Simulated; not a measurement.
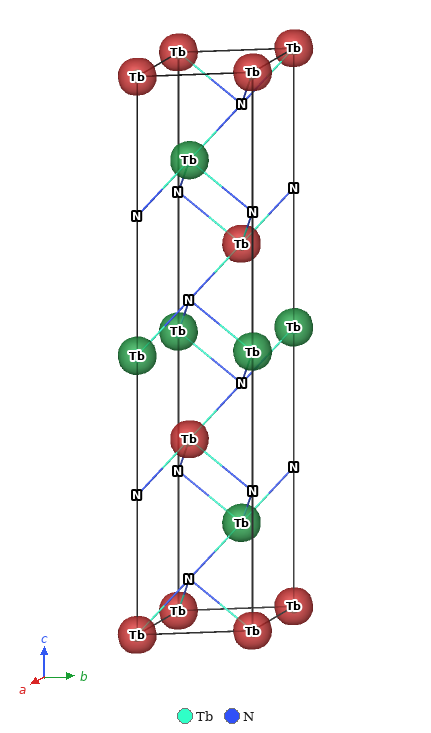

Figure. TbN. Isosurfaces of the spin density (up minus down) at +2 (green) and −2 e/Å³ (red), seen slightly off an axis. Sticks mark near contacts.

Space group Fm-3m; started from the rocksalt prototype; the SCF solution may not be the lowest one; Hubbard U of 6 eV on Tb f only; spin-polarised.

All numbers below come from DFT PBE+U, scalar-relativistic, plane waves, PAW.

In a PAW calculation such maps are meaningful between the atoms, not at the nuclei.

```cif
data_structure
_symmetry_space_group_name_H-M 'P 1'
_symmetry_Int_Tables_number 1
_cell_length_a 3.4993
_cell_length_b 3.4993
_cell_length_c 17.1431
_cell_angle_alpha 90.000
_cell_angle_beta 90.000
_cell_angle_gamma 120.000
_cell_volume 181.80
loop_
_atom_site_label
_atom_site_type_symbol
_atom_site_fract_x
_atom_site_fract_y
_atom_site_fract_z
_atom_site_occupancy
Tb1 Tb 0.33333 0.66667 0.16667 1
Tb2 Tb 0.00000 0.00000 0.50000 1
Tb3 Tb 0.66667 0.33333 0.83333 1
N1 N 0.00000 0.00000 0.25000 1
N2 N 0.66667 0.33333 0.58333 1
N3 N 0.33333 0.66667 0.91667 1
Tb4 Tb 0.00000 0.00000 0.00000 1
Tb5 Tb 0.66667 0.33333 0.33333 1
Tb6 Tb 0.33333 0.66667 0.66667 1
N4 N 0.66667 0.33333 0.08333 1
N5 N 0.33333 0.66667 0.41667 1
N6 N 0.00000 0.00000 0.75000 1
```

> Where is the spin, and how is it ordered?

The spin density sits on Tb: +5.9 μB (×3) and −5.9 μB (×3) in one cell of 12 atoms: antiferromagnetic in this solution, which needn't be the ground state, with some nearest magnetic neighbours parallel and some opposed. The cell of the calculation (4 atoms) carries 0.0 μB of net spin moment.

The PBE+U single point behind this (4 atoms in its input) took 9.7 s on 2 threads of Arm Neoverse V1, with a peak memory of 0.58 GiB. Launch command: `dft run input.yaml --threads 2 --pin off --max-ram 2662MiB --backend cpu --events-out ev --progress --plain --runs-dir out`. The host was shared with other jobs. The program was a development build.
